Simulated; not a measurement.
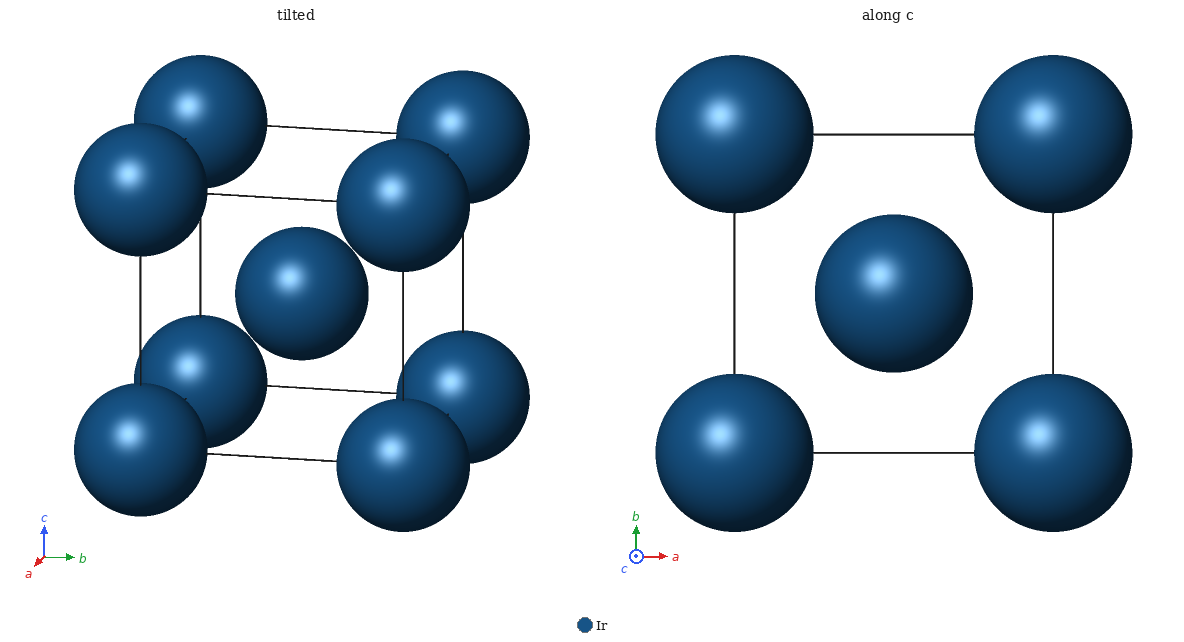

Spheres-only representation of a periodic structure, projected slightly off an axis and along the c axis. The wireframe shows the conventional unit cell.

Ir, space group Im-3m (No. 229), a = 3.11 Å, b = 3.11 Å, c = 3.11 Å, α = 90.00°, β = 90.00°, γ = 90.00°.

Computational set-up: DFT PBE, spin-orbit coupling, plane waves, PAW, plane waves to 420 eV, k-points about 0.16 Å⁻¹ apart, Gaussian smearing of 0.05 eV, no moments seeded, so the run stays non-magnetic, spinor wavefunctions.

What is the band gap, if any?

Answer. No gap: in this calculation bands cross the Fermi level.

Under what pressure is the structure?

Answer. The computed pressure is 0.0 GPa, close to zero.

Origin of the cell: a structure type filled with this element by a generator (whether the element takes this form wasn't checked). Earlier steps of the study may have refined or changed the cell and positions. A calculation with the program used it as input.

Timing: the PBE single point with spin-orbit coupling behind this took 21 s of wall time on 4 threads (processor not recorded). The program was a development build.
